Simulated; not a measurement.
# Single-point calculation of Br

The run: single-point calculation of Br (Im-3m, 1 atom in the cell). Method and program: DFT, PBE, all-electron LAPW, scalar-relativistic, no spin polarisation.

Its volume is 0.98 times that of the source entry. It belongs to a series of runs on one base structure; here: volume scaled by 0.98. Figures and captions count atoms from 1; the log counts them from 0 in places.

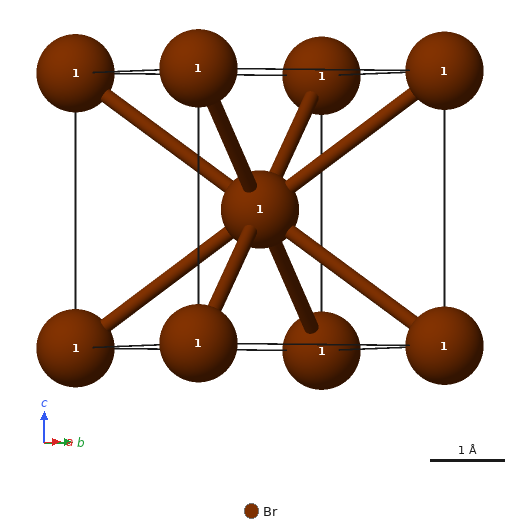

**Figure 1.** The structure as given in the input (ball-and-stick view of the cell 2 times as large as that of the calculation, set on its symmetry axes, seen at an oblique angle; atoms are numbered from 1 in the order of the input). An atom can appear more than once, as a periodic image.

Results in brief:

- outcome: converged
- space group (tolerance 0.01 Å): Im-3m (229)
- electrons in bands: 25
- free energy: −70924.5285 eV
- Fermi energy: 6.625 eV
- pressure: 0.65 GPa
- largest force (length of the vector): under 0.001 eV/Å
- hardware: 1 thread of Arm Neoverse V2, 24 GiB of memory available, shared host
- wall time: 9.3 s
- peak memory: 0.32 GiB

Remarks:

The cell holds an odd number of electrons but the run has no spin polarisation.

Input file:
```yaml
crystal:
  lattice:
    - [-1.8704300973, 1.8704300973, 1.8704300973]
    - [1.8704300973, -1.8704300973, 1.8704300973]
    - [1.8704300973, 1.8704300973, -1.8704300973]
  atoms:
    - { symbol: Br, position: [0.0, 0.0, 0.0] }
kpoints:
  mp_grid: { grid: [20, 20, 20] }
scf:
  occupations: { method: fermi_dirac, width: 0.05 }
hamiltonian:
  xc: pbe
  pseudopotentials: { kind: all_electron, lapw: { basis_error: 0.001 } }
output:
  forces: true
  stress: true
  eigenvalues: true
```

Launched with:
```bash
dft run input.yaml --threads 1 --pin off --max-ram 2048MiB --backend cpu --events-out ev --progress --plain --runs-dir out
```

Output:
```
LAPW: plane waves up to 5.887 Å⁻¹, error target 1.0e-3 eV per atom; small_component_spin mean_spin; Br in spheres of 1.620 Å, 25 of its electrons in bands, Dirac shells [] (how accurate: hamiltonian.pseudopotentials.lapw.basis_error, Limitations)
Engine: dft, aarch64-unknown-linux-gnu
Pseudopotentials: kind: all_electron
Pseudopotential: Br, LAPW, valence charge 25, lapw/all_electron/scalar/gaussian/Br, Koelling and Harmon's equation, gaussian nucleus
Functional definition: PBE
  parameter kappa = 0.804
  parameter beta = 0.06672455060314922
  exchange = pbe_x(kappa = kappa, mu = beta*pi^2/3)
  correlation = pbe_c(beta = beta)
Crystal: 1 atoms, lattice volume = 26.175 Å³
Basis set: ecut = 132.02211599869074 eV, 87 PW (Γ), exchange–correlation at level 2
Bands: 17, of which v1, the nominal top of the filled ones, is band 13 counted from 1 (12 counted from 0)
Symmetry: 48 space group operations
Space group: Im-3m (ITA 229), of the structure as read, at distance tolerance 3.0e-5 Å
k-points: 256 of 8000
Non-local potential: Br, projectors of the file, none
Initial density: superposition of atomic densities (chi_scale 0.1, normalization cell)
Initial wavefunctions: plane waves of lowest kinetic energy (no species holds an atomic orbital)
Functional: x = pbe(κ = 0.804, μ = 0.2195149727645171), c = pbe(β = 0.06672455060314922)
iter 1 solved again at ethr=4.12e-6 eV; its pass at ethr=1.00e-1 eV (dr2=1.03e-3 eV) is discarded
SCF iter   1: F=—  HF=-70924.527460 eV  |F-HF|=—  |Δ(HF+E_count)|=         —  Δρ=2.59e-3  dr2=1.01e-3  ethr=4.12e-6  ⟨swp⟩=3.9  Hψ=29824  notcnv=0
preconditioner: auto → LDOS  [metal: Δε(μ)=0.003 eV  Ē_g=16.106 eV  σ=0.050 eV  W_gap=0.01  n_scr=12 (ndim 8)  ℏωp=19.2 eV  f_vac=0.051  D(μ)=2.11/eV (n_scr^D=18)  β→1.0]
iter 2 solved again at ethr=1.35e-7 eV; its pass at ethr=4.06e-6 eV (dr2=3.38e-5 eV) is discarded
SCF iter   2: F=—  HF=-70924.528464 eV  |F-HF|=—  |Δ(HF+E_count)|=   1.00e-3  Δρ=4.82e-4  dr2=3.38e-5  ethr=1.35e-7  ⟨swp⟩=2.0  Hψ=22677  notcnv=0
SCF iter   3: F=—  HF=-70924.528569 eV  |F-HF|=—  |Δ(HF+E_count)|=   1.06e-4  Δρ=1.01e-4  dr2=1.52e-6  ethr=1.35e-7  ⟨swp⟩=3.0  Hψ=14080  notcnv=0
SCF iter   4: F=—  HF=-70924.528508 eV  |F-HF|=—  |Δ(HF+E_count)|=   6.19e-5  Δρ=2.73e-5  dr2=8.79e-8  ethr=6.07e-9  ⟨swp⟩=3.0  Hψ=13854  notcnv=0
SCF iter   5: F=—  HF=-70924.528525 eV  |F-HF|=—  |Δ(HF+E_count)|=   1.76e-5  Δρ=7.61e-6  dr2=8.88e-9  ethr=3.52e-10  ⟨swp⟩=3.0  Hψ=14117  notcnv=0
SCF iter   6: F=-70924.528525 eV  HF=-70924.528525 eV  |F-HF|=8.92e-9  |Δ(HF+E_count)|=   3.06e-7  Δρ=1.39e-6  dr2=3.92e-10  ethr=3.55e-11  ⟨swp⟩=3.0  Hψ=13808  notcnv=0
SCF 1 converged in 6 iterations: F = -70924.528525 eV  dr2 = 3.92e-10
SCF converged after 6 iterations
Free energy (F): -70924.528525 eV
Harris-Foulkes:  -70924.528525 eV  (|F-HF|=8.92e-9)
Internal energy: -70924.511416 eV  (E = F + TS)
E sigma→0 (E₀):  -70924.519970 eV
Entropy (-TS):   -0.017109 eV (-17.109 meV/atom)
Fermi energy:    6.624777 eV
--- Per-component energies (eV) ---
  E_band       = -1945.389868
  E_kinetic    = 72706.900339
  E_xc         = -2509.826726
  E_electrostatic = -141121.585029  (all electrons and nuclei)
  E_smearing   = -0.017109  (= −TS)
  E_closure    = 0.000000  (closes the sum)
  E_atoms      = -70923.527919  (free atoms, spherical and without spin; not in F)
  Σ components = -70924.528525   (vs F -70924.528525, Δ=0.00e0)
  Basis errors (estimates in eV, not in F): energy 3.4e-4 per atom: plane waves 3.3e-4 (2.3e-4 summed), levels above the bands 2.1e-116, relativity 3.4e-8, radial functions 6.8e-6, core shells 2.2e-15; eigenvalues (radial functions only) 5.6e-4; not estimated: angular momenta, meshes, grids; target (lapw.basis_error) 1.0e-3; muffin-tin radii Br 1.620 Å
--- Forces (eV/Å), atoms counted from 1 ---
  atom   1  Br    -0.00000000    -0.00000000     0.00000000
  max |Σ_I F_I| component: 1.97e-31 eV/Å
--- Stress (GPa, compression-positive) ---
        0.649792       0.000000      -0.000000
        0.000000       0.649792       0.000000
       -0.000000       0.000000       0.649792
  P = ⅓ Tr σ = 0.6498 GPa (6.498 kbar)
--- Band table (eV; the first three rows and the last of 256) ---
  k-point 0: bands = ["-225.2126", "-160.6275", "-160.6275", "-160.6275", "-53.9162", "-53.9162", "-53.9162", "-53.9162", "-53.9162", "-8.8151", "7.3725", "7.3725", "7.3725", "14.5329", "19.3542", "19.3542", "19.3542"]
  k-point 1: bands = ["-225.2126", "-160.6275", "-160.6275", "-160.6275", "-53.9162", "-53.9162", "-53.9162", "-53.9161", "-53.9161", "-8.7862", "7.1782", "7.3245", "7.3662", "14.7199", "19.2029", "19.2840", "19.4986"]
  k-point 2: bands = ["-225.2126", "-160.6275", "-160.6275", "-160.6275", "-53.9162", "-53.9162", "-53.9162", "-53.9161", "-53.9160", "-8.7008", "6.6599", "7.1892", "7.3479", "15.1861", "18.8214", "19.0271", "19.9224"]
  k-point 255: bands = ["-225.2126", "-160.6275", "-160.6275", "-160.6275", "-53.9169", "-53.9169", "-53.9144", "-53.9144", "-53.9144", "-6.4181", "4.0047", "4.0047", "4.0047", "13.0024", "13.0024", "26.6379", "26.6379"]
```
